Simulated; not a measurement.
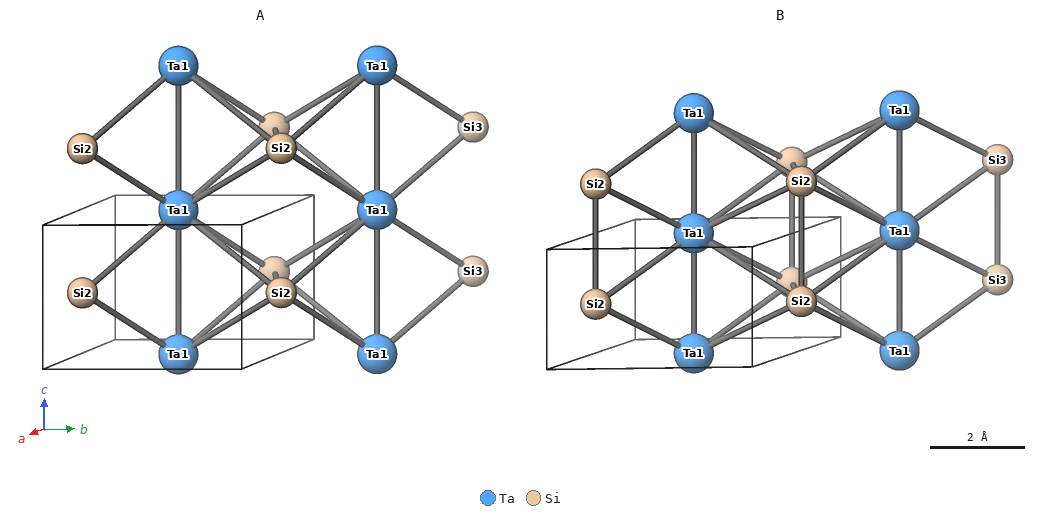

Two geometries of a crystal of TaSi2 (a generated structure, set up in Cmmm) (coarse preliminary run), drawn at one scale. One is the start of a relaxation, the other its converged end. Style: ball-and-stick. Shown: the cell of the calculation, repeated 1 × 2 × 2 with one cell outlined, slightly off an axis.

Theory: DFT PBE, scalar-relativistic, plane waves, PAW. Set-up: plane-wave cutoff 420 eV; k-point mesh 4 × 4 × 6; occupations gaussian; smearing width 0.1 eV; no spin polarisation; cell and atoms relaxed; force threshold 0.04 eV/Å; at most 70 steps.

### Which of the two is the end point?

Structure B is the relaxed one. The largest moves relative to the cell, 0.16 Å, are those of Si2 and Si3. Si3 goes along [1 −1 0]. Ta stays in place. Cell: a = b 4.269 → 4.431 Å (+3.8 %), c 3.138 → 2.612 Å (−16.8 %), γ 111.9° → 120.0°. Volume −16.3 %. Among the contacts that change: Ta1–Ta1 3.138 → 2.612 Å, Si2–Si2 3.138 → 2.612 Å, Si2–Si3 2.071 → 2.559 Å, Si2–Si3 (another image) 2.804 → 2.559 Å. The space group (tolerance 0.01 Å) goes from Cmmm (No. 65) to P6/mmm (No. 191). The energy falls by 544 meV per atom in 8 accepted moves (9 points after the start). Largest force component: 4.4 eV/Å at the start, 0.0033 eV/Å at the end. The pressure goes from −11.89 to 0.03 GPa. At 1 point the geometry stayed and the basis and grid were re-selected for the new cell (energy shift of less than 0.05 meV per atom at most each time).

Run time: the PBE cell relaxation behind this (3 atoms in its input) took 8.1 s on one thread of Intel Xeon 6975P-C (Granite Rapids), with a peak memory of 0.4 GiB. Command: `dft run input.yaml --threads 1 --pin off --max-ram 2560MiB --backend cpu --events-out ev --progress --plain --runs-dir out`. The host was shared, and the program was a development build.
